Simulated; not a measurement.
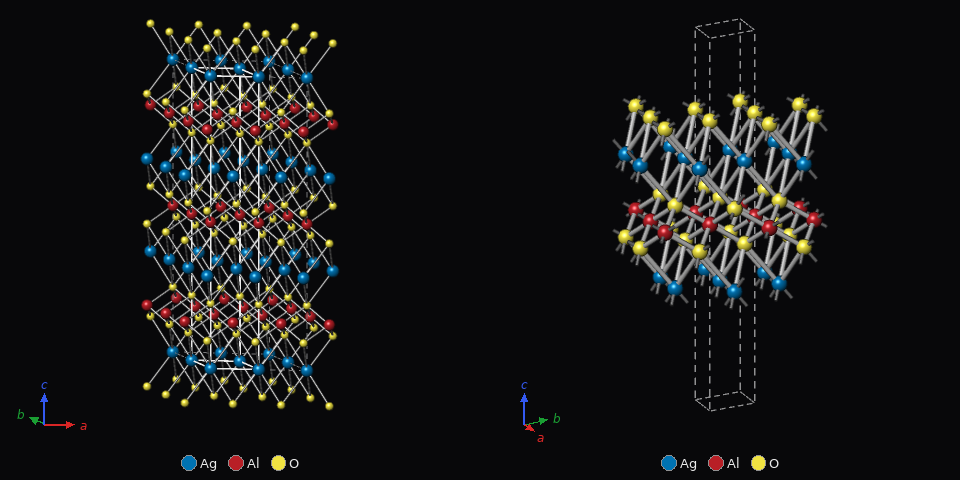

Left: the structure. Right: its underlying net. Nodes are coloured by element. Short stubs are edges that leave the cut-out.

System AlAgO₂ (space group R-3m, No. 166); source of the atomic positions: the geometry relaxed with DFT, HSE06, plane waves, PAW; the starting structure was generated, so it need not be a known form of this composition.

Bonds are taken as Ag–O below 2.9 Å and Al–O below 2.2 Å; no other contact counts. Atoms with one bond or none are removed and atoms with two bonds are replaced by edges, until no such atom is left.

The result is a uninodal 6-connected, three-periodic net: Ag, Al and O are 6-connected nodes. It is the pcu net, known from NaCl, ReO3 and the B-X framework of perovskite. It is a single net, without interpenetration.

```
        node  links  point symbol  coordination sequence
Ag, Al and O      6      4^12.6^3     6 18 38 66 102 146
```

Cost: the HSE06 relaxation behind this (4 atoms in its input) took 5.1 min of wall time on 2 threads of Arm Neoverse N1, with a peak memory of 1.8 GiB. The host was shared, and the program was a development build.
